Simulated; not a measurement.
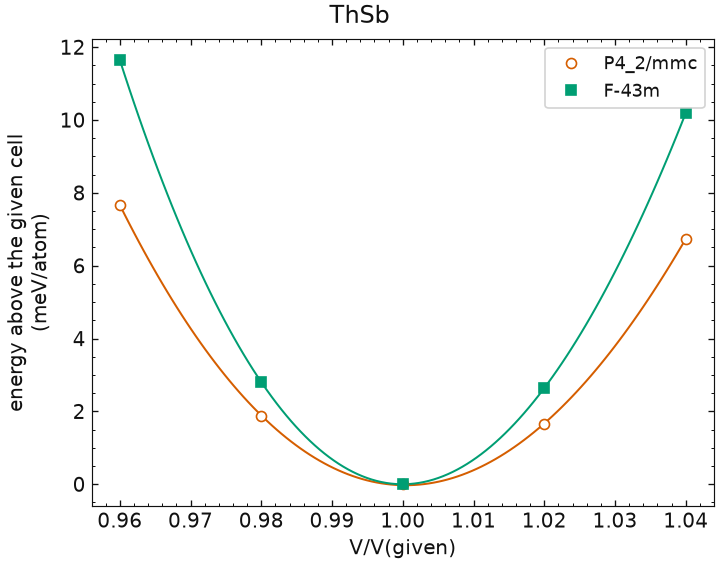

The plot gives the computed energy above the given cell against V/V(given), with one curve for each structure, for ThSb. Each energy curve has its own zero, so the curves don't rank the structures.

Computed with an electronic-structure code: plane-wave density functional theory, PAW datasets, Gaussian smearing 0.05 eV: equation of state, the given cell scaled in volume with shape and atoms relaxed at each volume (as far as symmetry leaves them free); third-order Birch-Murnaghan fit. Level: PBEsol, no spin polarisation.

```csv
setting,value
PAW set,soft_2
wave cutoff,420 eV
symmetry use,detected
```

Settings that differ: P4_2/mmc: k mesh 8×8×4; F-43m: k mesh 8×8×8; V(given) differs: P4_2/mmc 39.94 Å³/atom, F-43m 42.77 Å³/atom.

Give the values behind the plot as a table.

P4_2/mmc:
```
V/V(given)  energy above the given cell (meV/atom)
      0.96                                    7.67
      0.98                                    1.87
      1.00                                    0.00
      1.02                                    1.65
      1.04                                    6.74
```

F-43m:
```
V/V(given)  energy above the given cell (meV/atom)
      0.96                                   11.65
      0.98                                    2.80
      1.00                                    0.00
      1.02                                    2.64
      1.04                                   10.19
```

Wall time of the runs, where recorded: PBEsol single point (6 runs, 2 to 4 atoms), 2.6 to 35 s each; PBEsol fixed-volume relaxation (2 runs, 4 atoms), 33 to 34 s each. They ran on 4 threads of Arm Neoverse N1. Launch command: `dft run input.yaml --threads 4 --pin off --max-ram 4096MiB --backend cpu --events-out ev --progress --plain --runs-dir out`. This isn't a like-for-like benchmark. The hosts were shared, so the times are rough. The program was a development build.
